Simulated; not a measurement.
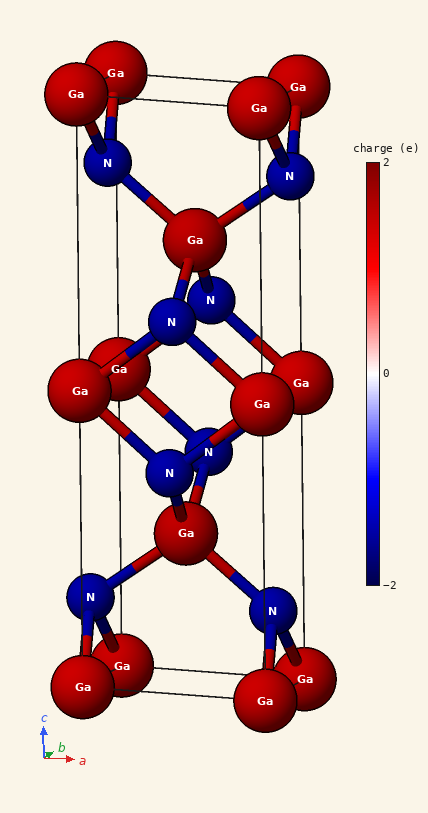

Shown here is a ball-and-stick view of the crystal, taken slightly off an axis. The frame is the simulation cell; atoms at its boundary are shown with their periodic copies. The atoms of this GaN cell are coloured by their Bader charge.

Electronic-structure method: DFT PBE, scalar-relativistic, plane waves, PAW. Parameters: an energy cutoff of 420 eV, a 12×12×4 sampling of the Brillouin zone, Gaussian smearing of 0.1 eV, no spin polarisation.

Summarise the charge transfer.

Most positive: Ga; most negative: N. Charges: about Ga +1.4 to +1.5 e; N -1.5 e.

It goes back to a structure type filled with these elements by a generator (whether the compound takes this form wasn't checked). Earlier steps of the study may have refined or changed the cell and positions. It went into a calculation with the program.

Cost: the PBE single point behind this (8 atoms in its input) needed 3.9 min (wall time) on one thread of Arm Neoverse V1, with a peak memory of 1.1 GiB. The host was shared, and the program was a development build.
